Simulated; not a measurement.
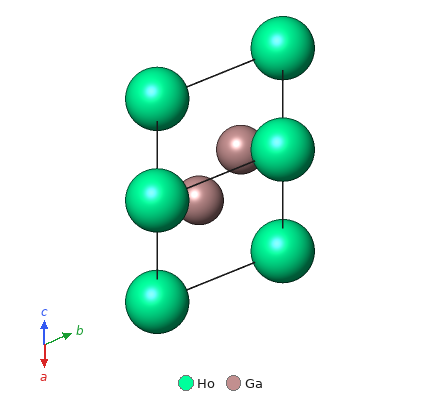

HoGa2 (P6/mmm, No. 191): the geometry given to an electronic-structure calculation, possibly off equilibrium.

```xyz
3
Lattice="4.1766 0.0000 0.0000 -2.0883 3.6171 0.0000 0.0000 0.0000 4.0955" Properties=species:S:1:pos:R:3 pbc="T T T"
Ho    0.0000    0.0000    0.0000
Ga    0.0000    2.4114    2.0477
Ga    2.0883    1.2057    2.0477
```

Question: What will a map of the projected electrostatic potential along [101] show? Computed as the sum of neutral-atom potentials (tabulated electron scattering factors, B = 0.5 Å²) projected along the beam and smoothed by 0.25 Å; brighter is more positive. The display is stretched by a gamma of 0.6; percentages refer to the linear signal.

Answer: The columns repeat on a centred rectangular net of 2.92 × 7.23 Å (plane group c2mm). The brightest columns hold 1 Ho per repeat; in falling brightness follow 1 Ga (about 55 %). Brightness is counted from the darkest point of the image. The closest visible columns (Ho and Ga) are 1.21 Å apart in projection. Along the beam the structure repeats every 5.85 Å (by the cell; the image doesn't show it).

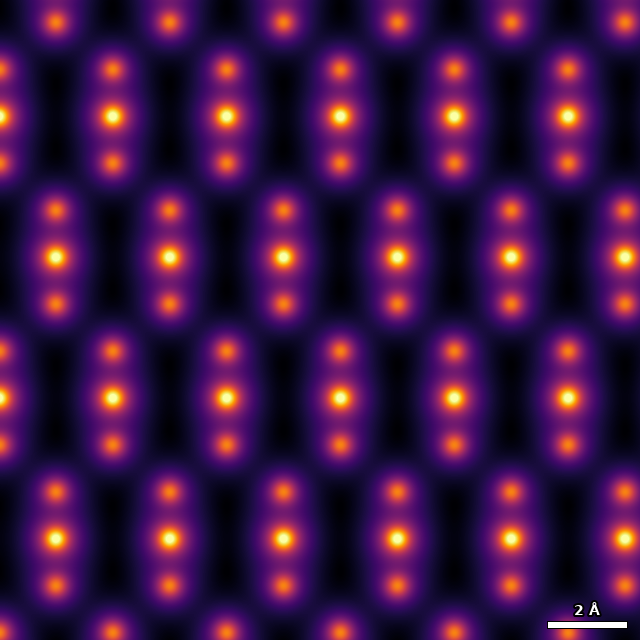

The simulated image.

Timing: the calculation behind this (3 atoms in its input, 3 SCF iterations) took 23 s (wall time) on 4 threads (processor not recorded). The program was a development build.
